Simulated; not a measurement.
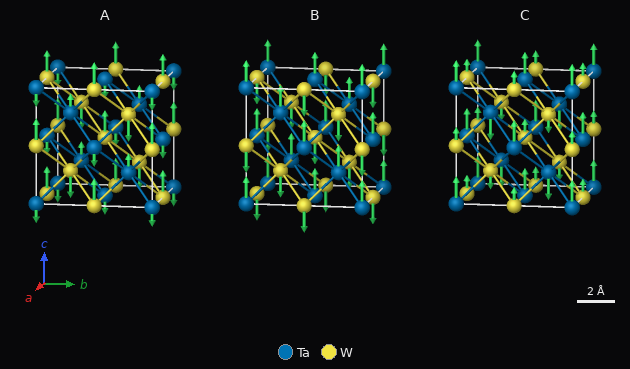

Modes of crystalline TaW (a generated structure), space group Fd-3m (No. 227), at the zone centre (one member of each degenerate set). The green arrows give the relative displacements of the atoms. The picture is a ball-and-stick view of the conventional cell (4 times the calculation's cell), seen slightly off an axis. Lengths and directions refer to the drawn axes.

These are results of DFT PBE, scalar-relativistic, plane waves, PAW, not measurements.

The frequencies depend somewhat on the k-mesh and the smearing.

> Which are infrared-active and which Raman-active?

A is T₂g, Raman-active by symmetry (159 cm⁻¹). B is T₁u, infrared-active by symmetry (163 cm⁻¹). C is T₂g, Raman-active by symmetry (191 cm⁻¹). The crystal has a centre of inversion, so no mode is both. In a metal the free carriers screen the infrared response.

A run of the PBE phonon calculation behind this needed 15 min on one thread of Arm Neoverse V2, with a peak memory of 1.9 GiB. The host was shared, so the time is rough. The program was a development build.
